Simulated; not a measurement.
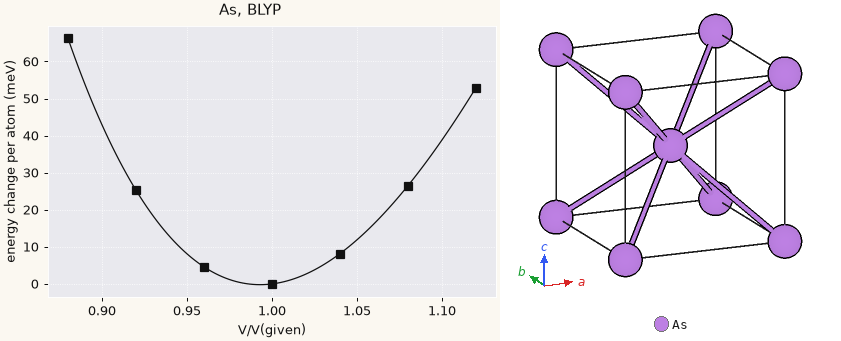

Plotted: energy change per atom against V/V(given) for As, space group Im-3m (No. 229). The conventional cell is drawn beside the plot.

Structure:
```xyz
1
Lattice="-1.7403 1.7403 1.7403 1.7403 -1.7403 1.7403 1.7403 1.7403 -1.7403" Properties=species:S:1:pos:R:3 pbc="T T T"
As    0.0000    0.0000    0.0000
```

Calculation: plane-wave DFT, scalar-relativistic PAW made under PBE with cores redone for the functional, no dispersion; the given relaxed cell is scaled uniformly, energy at zero smearing counts from the unscaled cell, pressure at the given Fermi-Dirac smearing is positive in compression. Level: BLYP, no spin polarisation.

wave cutoff 420 eV; smearing width 0.1 eV; k mesh 14×14×14.

V(given) is 21.08 Å³/atom.

This calculation gives: equilibrium volume 20.94 Å³/atom and bulk modulus 62.5 GPa.

Now the level changes from BLYP to revPBE, each curve being scaled from that level's own relaxed cell. The second calculation uses k mesh 15×15×15. What happens?

The equilibrium volume falls from 20.94 to 19.27 Å³/atom (−8.0 %) and the bulk modulus rises from 62.5 to 75.7 GPa (+21 %).

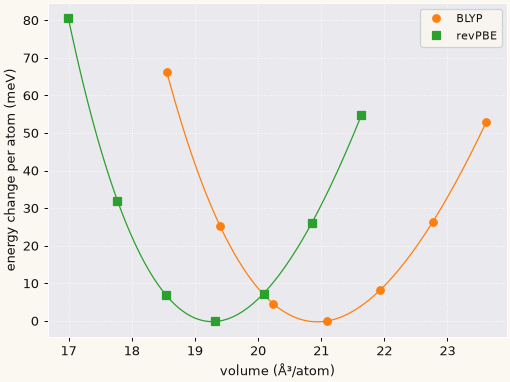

The two results together.

V0 and the bulk modulus come from third-order Birch–Murnaghan fits.

Wall times: BLYP equation of state (7 runs), 0.49 to 0.65 s each; revPBE equation of state (7 runs), 0.81 to 1 s each. They ran on 2 threads (processor not recorded). This isn't a like-for-like benchmark. The program was a development build.
